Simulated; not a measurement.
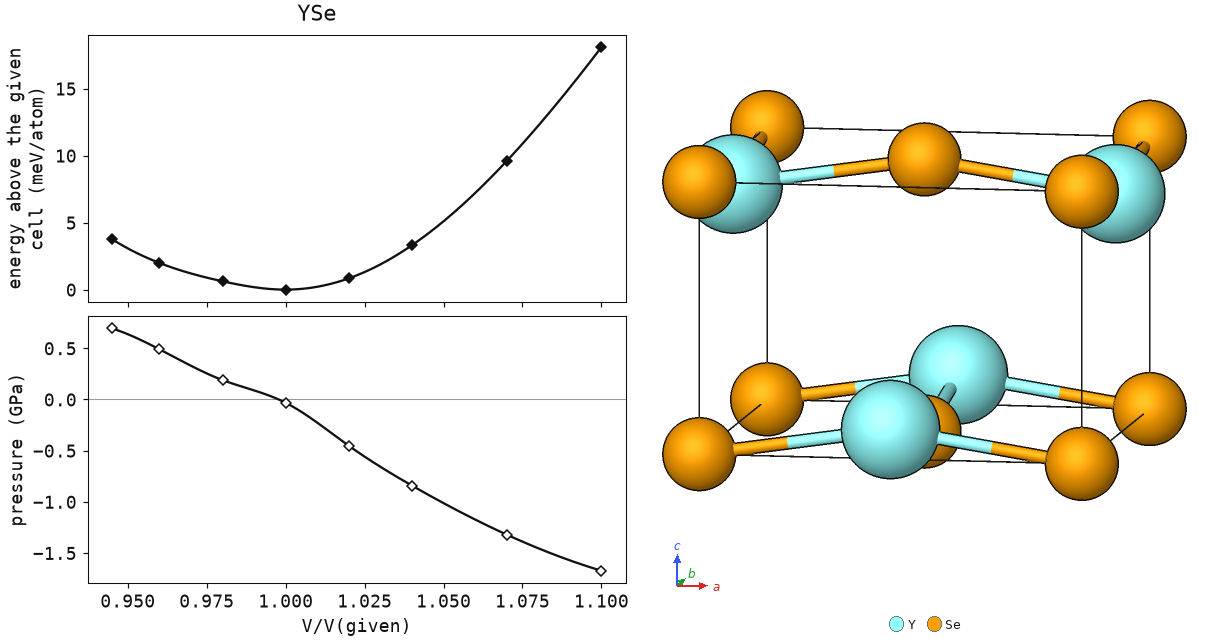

Energy above the given cell and pressure against V/V(given) for YSe, space group P4/nmm (No. 129) (cell built by us, not taken from a database). The conventional cell is drawn beside the plot.

V(given) is 30.45 Å³/atom.

The energy above the given cell is 3.76 meV/atom at V/V(given) 0.945 and 18.08 meV/atom at 1.100; the lowest computed point is at V/V(given) 1.000 (0.00 meV/atom). The pressure falls from 0.694 GPa at V/V(given) 0.945 to −1.674 GPa at 1.100, and changes sign near 0.997. The solid is metallic at every point.

Calculation: plane-wave density functional theory, PAW datasets, Gaussian smearing 0.05 eV: equation of state, the given cell scaled in volume with shape and atoms relaxed at each volume (as far as symmetry leaves them free). Level: PBE, no spin polarisation.

PAW set soft_2; wave cutoff 420 eV; k mesh 8×8×6; symmetry use detected.

Cell as given: a = 5.562 Å, b = 5.562 Å, c = 3.938 Å, α = 90.00°, β = 90.00°, γ = 90.00°; 4 atoms.

Limits of the calculation: no fit given, since scatter or the place of the minimum failed its tests.

Wall-clock times with 4 atoms in the input, where recorded: PBE fixed-volume relaxation (7 runs), 23 to 36 s each; PBE single point, 42 s. They ran on 2 threads of Arm Neoverse V2. Each time covers all that its run computed. The hosts were shared with other jobs. The program was a development build.
